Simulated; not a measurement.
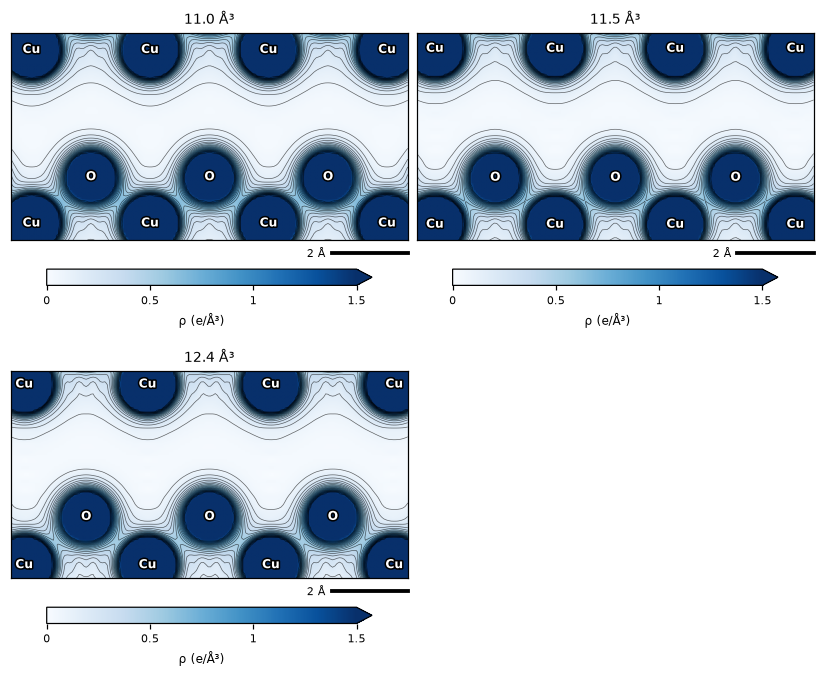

CuO. The valence charge density (pseudo) of cells scaled evenly to different volumes (given per atom above each panel), on the (100) plane of each (indices in the axes of the cell below), at one length scale and on one colour scale.

A generated structure, not necessarily the stable one.

Theory: Kohn-Sham DFT of a periodic cell, PBE, built-in PAW.

The largest cell:

```yaml
crystal:
  lattice:
    - [3.23778, 0.00000, 0.00000]
    - [0.00000, 3.23778, 0.00000]
    - [0.00000, 0.00000, 4.74072]
  atoms:
    - { symbol: Cu, position: [0.00000, 0.00000, 0.00000] }
    - { symbol: Cu, position: [0.50000, 0.50000, 0.00000] }
    - { symbol: O, position: [0.50000, 0.00000, 0.26700] }
    - { symbol: O, position: [0.00000, 0.50000, 0.73300] }
```

| volume (Å³/atom) | Cu–O contact in the plane (Å) | ρ at its midpoint (e/Å³) | pressure (GPa) | 
| --- | --- | --- | --- |
| 11.02 | 1.974 | 0.636 | 29.6 | 
| 11.49 | 2.002 | 0.596 | 20.6 | 
| 11.72 | 2.015 | ? | ? | 
| 12.42 | 2.055 | 0.529 | 7.4 | 

Q: What values belong in the row with question marks?

A: Over the known rows ln ρ falls by 2.27 per Å of Cu–O distance (a least-squares line), which gives 0.579 e/Å³ at 2.015 Å; the calculation gives 0.578 e/Å³. For the pressure, a straight line in volume between the neighbouring rows gives 17.3 GPa; the calculation gives 16.8, lower because pressure rises ever faster on compression.

Run times: 4 timed runs behind this (PBE single point; inputs of 4 atoms) needed 1.2 to 1.3 s of wall time each, on 2 threads of AMD EPYC 9R45 (Zen 5). Launch command: `dft run input.yaml --threads 2 --pin off --max-ram 5120MiB --backend cpu --events-out ev --progress --plain --runs-dir out`. The hosts were shared with other jobs. The program was a development build.
